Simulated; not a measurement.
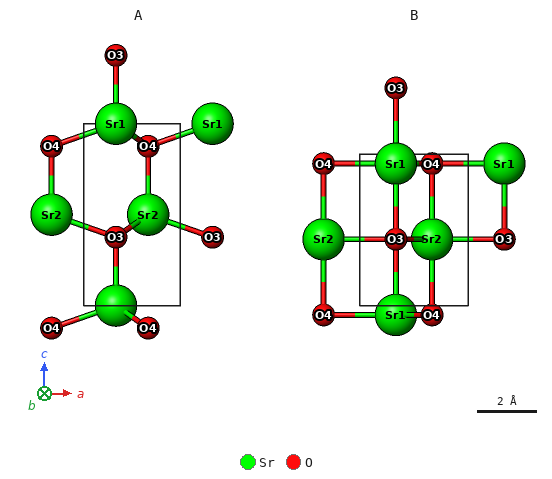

Two geometries of crystalline SrO (a generated structure, set up in P6_3mc), drawn at one scale. One is the start of a relaxation, the other its converged end. A ball-and-stick model of the cell of the calculation, seen along the b axis.

These are results of DFT, PBE, PAW with the program's default frozen-core files, scalar-relativistic, not measurements. Set-up: plane-wave cutoff 420 eV; k-point mesh 12 × 12 × 7; occupations fermi dirac; smearing width 0.05 eV; no spin polarisation; cell and atoms relaxed; force threshold 0.005 eV/Å; at most 80 steps.

### Which geometry has the lower energy?

Structure B is the relaxed one. Case: cell and atoms relaxed from a first guess. The largest moves relative to the cell, 0.32 Å, are those of Sr1, Sr2, O3 and O4. O4 goes along +c. By element the largest moves are O 0.32 Å, Sr 0.32 Å. Cell: a = b 3.822 → 4.290 Å (+12.2 %), c 6.231 → 5.185 Å (−16.8 %). Volume +4.8 %. Some distances before and after: Sr1–O3 3.888 → 2.592 Å, Sr1–O3 (another image) 2.343 → 2.592 Å, Sr1–Sr2 3.818 → 3.585 Å, Sr1–O4 2.338 → 2.477 Å. New near contacts form: Sr1–O3 (3.89 → 2.59 Å), Sr2–O4 (3.89 → 2.59 Å). Among the angles between lasting bonds that change: O3–Sr1–O4 109.3° → 90.0°, Sr1–O3–Sr2 109.3° → 90.0°, O4–Sr1–O4 109.6° → 120.0°. The space group (tolerance 0.01 Å) goes from P6_3mc (No. 186) to P6_3/mmc (No. 194). The energy falls by 121 meV per atom in 12 accepted moves (17 points after the start). The largest force component goes from 0.11 to 0.00016 eV/Å. The pressure goes from 8.86 to 0.00 GPa. The line search rejected the trial steps at points 7, 10 of the run, counted from 0. The SCF was repeated 3 times at an unchanged geometry on a basis and grid sized afresh for the cell, which shifted the energy by 18.2 meV per atom at most.

The run behind this (4 atoms in its input) needed 3.1 min of wall time on one thread (processor not recorded). The program was a development build.
